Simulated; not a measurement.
The input:

```
crystal:
  lattice:
    - [-0.017577, 3.954599, 0.021228]
    - [3.978181, -0.017577, -0.005507]
    - [1.9869, 1.943079, -4.590313]
  atoms:
    - { symbol: Yb, position: [0.015377, 0.036274, 0.004167] }
    - { symbol: Ni, position: [0.75839, 0.23342, 0.498886] }
    - { symbol: Ni, position: [0.239561, 0.733422, 0.531656] }
    - { symbol: Si, position: [0.403518, 0.410684, 0.291621] }
    - { symbol: Si, position: [0.646, 0.632599, 0.728361] }
kpoints:
  mp_grid: { grid: [5, 5, 4], shift: [0.5, 0.5, 0.5] }
magnetization:
  spin_polarized: true
scf:
  occupations: { method: fermi_dirac }
  lower_state_search: "off"
  max_iter: 200
hamiltonian:
  pseudopotentials: { kind: paw }
  xc: pbe
basis:
  ecutwfc: 420
  fft_grid_basis: typed
output:
  forces: true
  stress: true
  eigenvalues: true
  bader: true
  populations: true
  elf: true
  write_potential: true
  volumetric_format: npy
  dos:
    e_range: [-12, 8]
    de: 0.05
    projected: { site_lists: { Ni: [Ni], Si: [Si], Yb: [Yb] } }
checkpoint:
  read: saved_state
```

What Bader charges does it give?

The Bader charges are Yb +1.42 e, Si from +0.08 to +0.23 e and Ni −0.87 e. Summed over the cell, Yb gives up most (1.4 e) and Ni takes most (1.7 e).

The structure was built from a prototype or by substitution, so it need not be a known phase. The atoms aren't at rest in this cell (largest force 3.8 eV/Å), so the relaxed material can differ. The run started without moments. The cell is at 12 GPa in this functional. Spin-orbit coupling is left out, which matters for Yb.

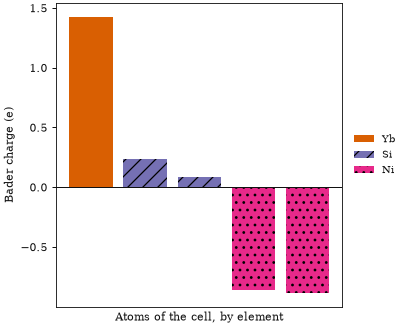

Bader charges of the atoms (positive: electrons lost).

Timing: the run behind this (5 atoms in its input) took 90 s on one thread (processor not recorded). The program was a development build.
